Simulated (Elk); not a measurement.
## Optical-spectrum calculation of Pd (part 2 of 2)

The same run, continued: Pd (1 atom in the cell); DFT, PBE, all-electron APW+lo, speed of light scaled, Dirac cores, scalar-relativistic bands, no spin polarisation (Elk 11.2.3 (patched build)); R·Gmax 7.5, 19×19×19 k-mesh. The structure was built on a prototype by a generator; it need not be a known phase. It belongs to a series of runs on one base structure; here: fcc, speed of light scaled by 1.3.

Geometry of the input (Å; fractional positions):
```
0.0000  1.9734  1.9734
1.9734  0.0000  1.9734
1.9734  1.9734  0.0000
Pd 0.0000  0.0000  0.0000
```

**INFO.OUT, continued**
```
Muffin-tin inner radius fraction :   0.1000000000E-01

Nuclei treated as point charges

Species : 1 (Pd)
 parameters loaded from : Pd.in
 name : palladium
 nuclear charge    :   -46.00000000
 electronic charge :    46.00000000
 atomic mass :    193991.7927
 muffin-tin radius :    2.440000000
 number of radial points in muffin-tin :    749
 inner part over the whole radius :   0.9759988060E-02
 number on inner part of muffin-tin    :    537
 approximate nuclear radius :   0.8586907259E-04
 number of mesh points to nuclear radius :    279
 atomic positions (lattice), magnetic fields (Cartesian) :
  1 :   0.00000000  0.00000000  0.00000000    0.00000000  0.00000000  0.00000000

Total number of atoms per unit cell :    1
Total muffin-tin volume :    60.84965053
 ratio of muffin-tin to unit cell volume :   0.5866615424

Spin treatment :
 spin-unpolarised

Number of Bravais lattice symmetries :   48
Number of crystal symmetries         :   48
Crystal has inversion symmetry
Real symmetric eigensolver will be used

k-point grid :     19    19    19
k-point offset :    0.000000000       0.000000000       0.000000000
k-point set is reduced with full crystal symmetry group
Total number of k-points :      220

Muffin-tin radius times maximum |G+k| :    7.500000000
 using average radius
Maximum |G+k| for APW functions       :    3.073770492
Maximum (1/2)|G+k|²                   :    4.724032518
Maximum |G| for potential and density :    14.00000000
Constant for pseudocharge density :    9
 order of it for each species :   16
 order of it for pair densities of each species (exact exchange by exxq0 0: 16) :   11
Radial integration step length :    4

G-vector grid sizes :     24    24    24
Number of G-vectors :     4909

Maximum angular momentum used for
 APW functions            :    8
 outer part of muffin-tin :    6
 inner part of muffin-tin :    3

Total nuclear charge    :   -46.00000000
Total core charge       :    28.00000000
Total valence charge    :    18.00000000
Total excess charge     :    0.000000000
Total electronic charge :    46.00000000

Effective Wigner radius, rₛ :   0.8134696279

Number of empty states         :     10
Total number of valence states :     20
Total number of core states    :     28

Third-order local-orbitals added for an l without core states : T
Total number of local-orbitals :     18

Exchange-correlation functional :     20     0     0
 Perdew-Burke-Ernzerhof, Phys. Rev. Lett. 77, 3865 (1996)
 gradient requirement :    1
 generalised gradient approximation (GGA)

Smearing type :    3
 Fermi-Dirac
Smearing width :   0.3000000000E-02
Effective electronic temperature (K) :    947.3250744

Mixing type :    3
 Broyden mixing, J. Phys. A: Math. Gen. 17, L317 (1984)

Kohn-Sham potential initialised from atomic data

┌──────────────────────────────┐
│ Self-consistent loop started │
└──────────────────────────────┘

┌─────────────────┐
│ Loop number : 1 │
└─────────────────┘

Energies :
 Fermi                       :     0.18722471984897
 sum of occupied eigenvalues :     -2985.3962221004
 electron kinetic            :      5120.0782773360
 core electron kinetic       :      4956.3309988112
 Coulomb                     :     -9979.8794690266
 Coulomb potential           :     -7928.7460208990
 nuclear-nuclear             :     -650.38191492403
 electron-nuclear            :     -10751.036212871
 Hartree                     :      1421.5386587685
 Madelung                    :     -6015.5064585771
 xc potential                :     -176.72847853743
 exchange                    :     -139.76785167238
 correlation                 :     -2.4675465742897
 electron entropic           :    -0.17216473442830E-02
 total energy                :     -5002.0383115846

Charges :
 core                        :    28.00000000
 valence                     :    18.00000000
 interstitial                :    1.652864017
 muffin-tins (core leakage)
  species : 1 (Pd)
   atom 1                    :    44.34713598     ( -0.2316790130E-05)
 total in muffin-tins        :    44.34713598
 total calculated charge     :    45.99973147
 total charge                :    46.00000000
 error                       :   0.2685310577E-03

┌─────────────────┐
│ Loop number : 2 │
└─────────────────┘

Energies :
 Fermi                       :     0.18698734570322
 sum of occupied eigenvalues :     -2985.4714865088
 electron kinetic            :      5120.3060497338
 core electron kinetic       :      4956.3887424654
 Coulomb                     :     -9980.0868836705
 Coulomb potential           :     -7928.6030374794
 nuclear-nuclear             :     -650.38191492403
 electron-nuclear            :     -10751.603107810
 Hartree                     :      1421.8981390638
 Madelung                    :     -6015.7853649308
 xc potential                :     -177.17449876322
 exchange                    :     -139.78249949124
 correlation                 :     -2.4675097859807
 electron entropic           :    -0.17277834643376E-02
 total energy                :     -5002.0325709974

Charges :
 core                        :    28.00000000
 valence                     :    18.00000000
 interstitial                :    1.645016121
 muffin-tins (core leakage)
  species : 1 (Pd)
   atom 1                    :    44.35498388     ( -0.2316835811E-05)
 total in muffin-tins        :    44.35498388
 total calculated charge     :    45.99973151
 total charge                :    46.00000000
 error                       :   0.2684890444E-03

RMS change in Kohn-Sham potential (target) :   0.2382634432     (  0.1000000000E-05)
Absolute change in total energy (target)   :   0.5740587178E-02 (  0.1000000000E-04)

[... loops left out ...]

┌──────────────────┐
│ Loop number : 16 │
└──────────────────┘

Energies :
 Fermi                       :     0.28715569974001
 sum of occupied eigenvalues :     -2981.6653450867
 electron kinetic            :      5126.9745190131
 core electron kinetic       :      4955.9526687053
 Coulomb                     :     -9986.0460135179
 Coulomb potential           :     -7922.3793370112
 nuclear-nuclear             :     -650.38191492403
 electron-nuclear            :     -10770.125340039
 Hartree                     :      1434.4612414447
 Madelung                    :     -6024.8563450123
 xc potential                :     -186.26052708853
 exchange                    :     -140.29463783419
 correlation                 :     -2.4659255972034
 electron entropic           :    -0.16804419175445E-02
 total energy                :     -5001.8337383781

Charges :
 core                        :    28.00000000
 valence                     :    18.00000000
 interstitial                :    1.336436873
 muffin-tins (core leakage)
  species : 1 (Pd)
   atom 1                    :    44.66356313     ( -0.2317736083E-05)
 total in muffin-tins        :    44.66356313
 total calculated charge     :    45.99970613
 total charge                :    46.00000000
 error                       :   0.2938686837E-03

RMS change in Kohn-Sham potential (target) :   0.2076661476E-07 (  0.1000000000E-05)
Absolute change in total energy (target)   :   0.8837981113E-05 (  0.1000000000E-04)

Convergence targets achieved

┌──────────────────┐
│ Loop number : 17 │
└──────────────────┘

Energies :
 Fermi                       :     0.28715570193899
 sum of occupied eigenvalues :     -2981.6653447112
 electron kinetic            :      5126.9745194410
 core electron kinetic       :      4955.9526687252
 Coulomb                     :     -9986.0460136225
 Coulomb potential           :     -7922.3793370574
 nuclear-nuclear             :     -650.38191492403
 electron-nuclear            :     -10770.125340170
 Hartree                     :      1434.4612414715
 Madelung                    :     -6024.8563450939
 xc potential                :     -186.26052709492
 exchange                    :     -140.29463783266
 correlation                 :     -2.4659255960520
 electron entropic           :    -0.16804419135148E-02
 total energy                :     -5001.8337380521

Charges :
 core                        :    28.00000000
 valence                     :    18.00000000
 interstitial                :    1.336436859
 muffin-tins (core leakage)
  species : 1 (Pd)
   atom 1                    :    44.66356314     ( -0.2317736559E-05)
 total in muffin-tins        :    44.66356314
 total calculated charge     :    45.99970613
 total charge                :    46.00000000
 error                       :   0.2938687552E-03

┌──────────────────────────────┐
│ Self-consistent loop stopped │
└──────────────────────────────┘

Wrote STATE.OUT
```

**File LINENGY.OUT**
```
Species : 1 (Pd), atom : 1
 APW functions :
  l = 0, energy derivative = 0 :   0.1500000000
  l = 1, energy derivative = 0 :   0.1500000000
  l = 2, energy derivative = 0 :   0.1500000000
  l = 3, energy derivative = 0 :   0.1500000000
  l = 4, energy derivative = 0 :   0.1500000000
  l = 5, energy derivative = 0 :   0.1500000000
  l = 6, energy derivative = 0 :   0.1500000000
  l = 7, energy derivative = 0 :   0.1500000000
  l = 8, energy derivative = 0 :   0.1500000000
 local-orbital functions :
  l.o. = 1, l = 0, energy derivative = 0 :   0.1500000000
  l.o. = 1, l = 0, energy derivative = 1 :   0.1500000000
  l.o. = 2, l = 1, energy derivative = 0 :   0.1500000000
  l.o. = 2, l = 1, energy derivative = 1 :   0.1500000000
  l.o. = 3, l = 2, energy derivative = 0 :   0.1500000000
  l.o. = 3, l = 2, energy derivative = 1 :   0.1500000000
  l.o. = 4, l = 0, energy derivative = 0 :   0.1500000000
  l.o. = 4, l = 0, energy derivative = 0 :   -2.691838546
  l.o. = 5, l = 1, energy derivative = 0 :   0.1500000000
  l.o. = 5, l = 1, energy derivative = 0 :   -1.508361073
  l.o. = 6, l = 2, energy derivative = 0 :   0.1500000000
  l.o. = 6, l = 2, energy derivative = 0 :   0.2592931482
```

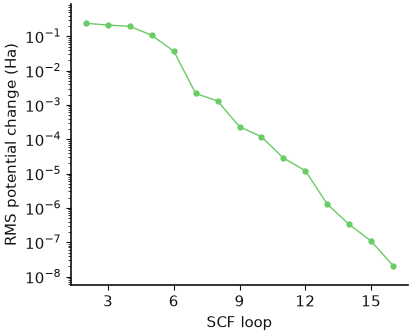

**Figure 1.** Convergence of the self-consistent field: RMS potential change against the SCF loop. The residual falls at every step.

**Key numbers**

- outcome: converged
- space group (tolerance 0.01 Å): Fm-3m (225)
- total energy: −5001.833738 hartree
- Fermi energy: 0.287156 hartree
- wall time: 26 s
- peak memory: 0.08 GiB

Hardware: one thread of Arm Neoverse V2. The host was shared with other jobs.
